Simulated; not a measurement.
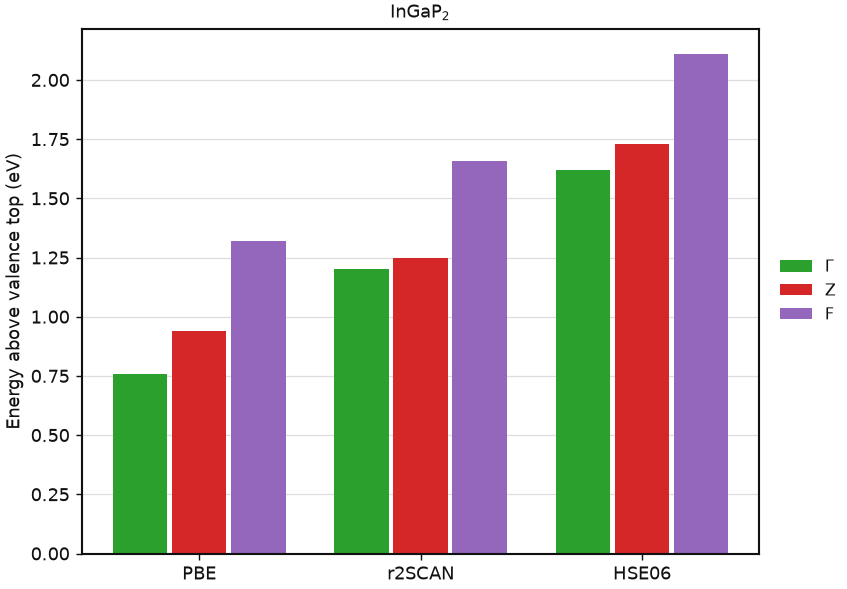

Lowest conduction level at each named k point, counted from the valence-band top at Γ, by several methods on one cell of InGaP₂ (ordered alloy on zincblende lattice), space group R3m (No. 160), 8 atoms in the primitive cell, relaxed with r2SCAN; a = 4.014 Å, c = 39.520 Å (hexagonal axes). All runs are without spin-orbit coupling and carry no moments. In reduced coordinates of the cell that was run, Z is (0.5, 0.5, 0.5) and F is (0.5, 0.5, 0).

| method | program | Γ (eV) | Z (eV) | F (eV) |
| --- | --- | --- | --- | --- |
| PBE | unnamed code | 0.76 | 0.94 | 1.32 |
| r2SCAN | unnamed code | 1.20 | 1.25 | 1.66 |
| HSE06 | unnamed code | 1.62 | 1.73 | 2.11 |

> What does PBE0 give? It was run as: PBE0, built-in PAW set, 4×4×4 k mesh, 420 eV cutoff, fixed occupations.

PBE0 keeps the long-range exact exchange that HSE06 screens off, so it lies above HSE06, here by 0.64 eV at Γ. PBE0 gives 2.26 eV at Γ, 2.41 eV at Z and 2.77 eV at F, which is +1.50 eV from PBE at Γ.

> Does PBE0 shift these levels rigidly from PBE?

The shifts are +1.50 eV at Γ, +1.47 eV at Z and +1.45 eV at F, and at points that aren't plotted +1.37 eV (L), +1.43 eV (B) and +1.41 eV (Q): over the named points that both runs hold, a spread of 0.13 eV on a mean of 1.44 eV, so one shift describes them well.

> How do the methods rank at Γ?

From low to high: PBE 0.76, r2SCAN 1.20, HSE06 1.62, PBE0 2.26 eV.

Settings. PBE: built-in PAW set, 8×8×8 k mesh, 420 eV cutoff, Fermi-Dirac smearing of 0.02 eV. r2SCAN: built-in PAW set, 8×8×8 k mesh, 500 eV cutoff, fixed occupations. HSE06: built-in PAW set, 4×4×4 k mesh, 420 eV cutoff, fixed occupations.

Spin-orbit coupling is left out, which matters for In. The cell was built by a generator and needn't be a form met in nature. r2SCAN, HSE06 and PBE0: the PAW data sets were made with another functional. LDA, GGA and most meta-GGA functionals understate gaps. HSE06 and PBE0: the k mesh is coarse, so the values aren't converged, least of all with exact exchange. In reduced coordinates of the cell that was run, L is (0.5, 0, 0), B is (0.828, 0.5, 0.172) and Q is (0.664, 0.336, 0).

Wall times with 8 atoms in the input: PBE band structure, 25 s; r2SCAN single point, 41 s; PBE0 single point, 3.7 min; HSE06 single point, 3.8 min. They ran on 4 threads of Arm Neoverse V1. Launch command: `dft run input.yaml --threads 4 --pin off --max-ram 6451MiB --backend cpu --events-out ev --progress --plain --runs-dir out`. Each time covers all that its run computed. The hosts were shared with other jobs. The program was a development build.
